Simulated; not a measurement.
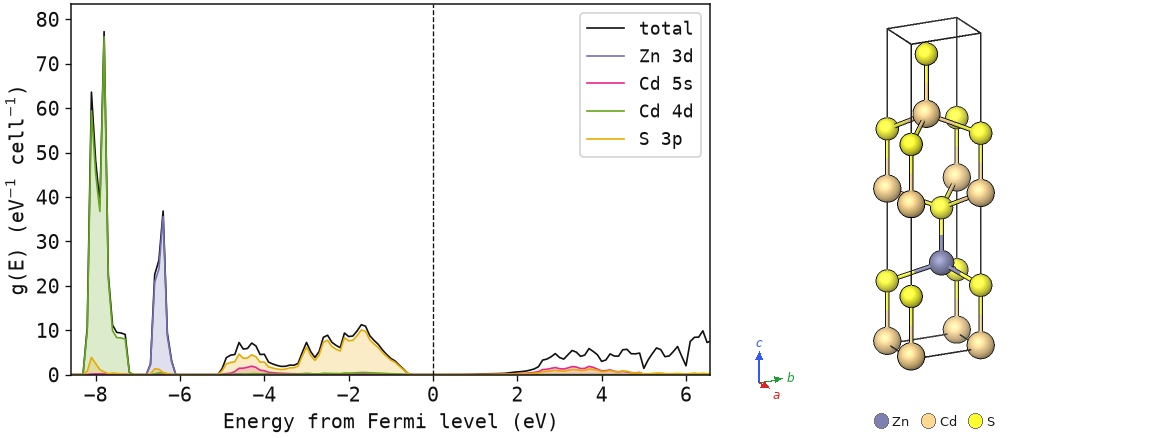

Density of states of ZnCd3S4, space group P3m1 (No. 156), 8 atoms in the cell, beside the structure. Level of theory: DFT PBE, scalar-relativistic, plane waves, PAW, no spin polarisation, 12×12×2 k mesh, 420 eV cutoff. Energies are counted from the Fermi level. The partial curves are projected on Löwdin-orthogonalised atomic shells; they sum to less than the total at higher energies, where shells without a projector contribute.

There is a gap; over the k points computed it is 1.15 eV. By projected weight, the top eV of the valence band is S 3p almost alone. The upper group of valence states starts about 4.4 eV under the valence-band top (which lies at −0.6 eV on this axis), with a gap beneath it; it holds about 24 electrons a cell. Over the range shown, the centre of the Zn 3d weight lies 6.3 eV below the Fermi level, and the shell is essentially full.

The structure is an invented one, so it need not be a known or stable phase.

Time and hardware: a run of the PBE single point behind this (8 atoms in its input) took 87 s of wall time on 4 threads of Arm Neoverse V2, with a peak memory of 1.3 GiB. The host was shared, and the program was a development build.
